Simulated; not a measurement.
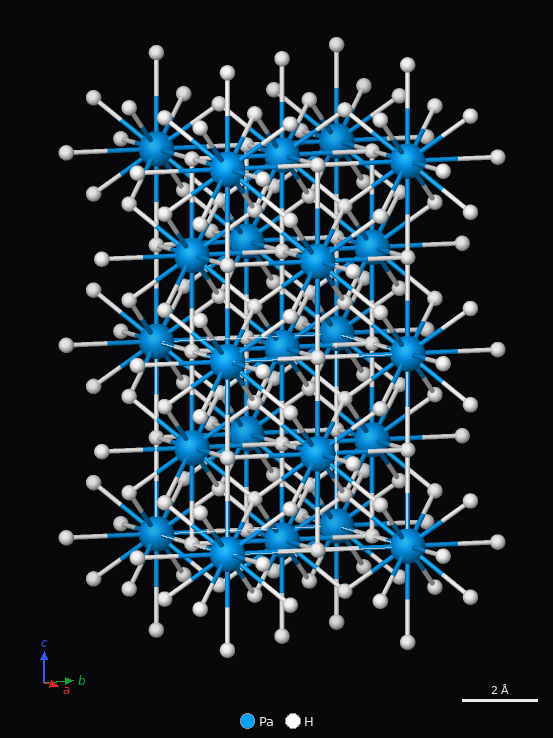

View slightly off an axis, drawn as a ball-and-stick model. One conventional unit cell is drawn solid; the view covers 1×1×2 cells. A few atoms beyond the faces are included.

PaH$_{3}$, space group Fm-3m (No. 225), a = 5.23 Å, b = 5.23 Å, c = 5.23 Å, α = 90.00°, β = 90.00°, γ = 90.00°.

Calculation details: unnamed code, DFT PBEsol, scalar-relativistic, plane waves, PAW; an energy cutoff of 420 eV, k-points about 0.21 Å⁻¹ apart, Gaussian smearing of 0.05 eV, collinear spins. The state is ferromagnetic, in a cell of 4 atoms.

### Is it conducting or gapped at this level?

No gap: in this calculation bands cross the Fermi level.

### What pressure does the cell stand under at this volume?

The computed pressure is 0.4 GPa (compressed: it would expand).

Origin of the cell: a structure type filled with these elements by a generator (whether the compound takes this form wasn't checked). Earlier steps of the study may have refined or changed the cell and positions. It went into a calculation with the program.

Cost: the PBEsol single point behind this (4 atoms in its input) took 1.3 s on 4 threads of Arm Neoverse V2, with a peak memory of 0.34 GiB. Command: `dft run input.yaml --threads 4 --pin off --max-ram 4096MiB --backend cpu --events-out ev --progress --plain --runs-dir out`. The host was shared with other jobs. The program was a development build.
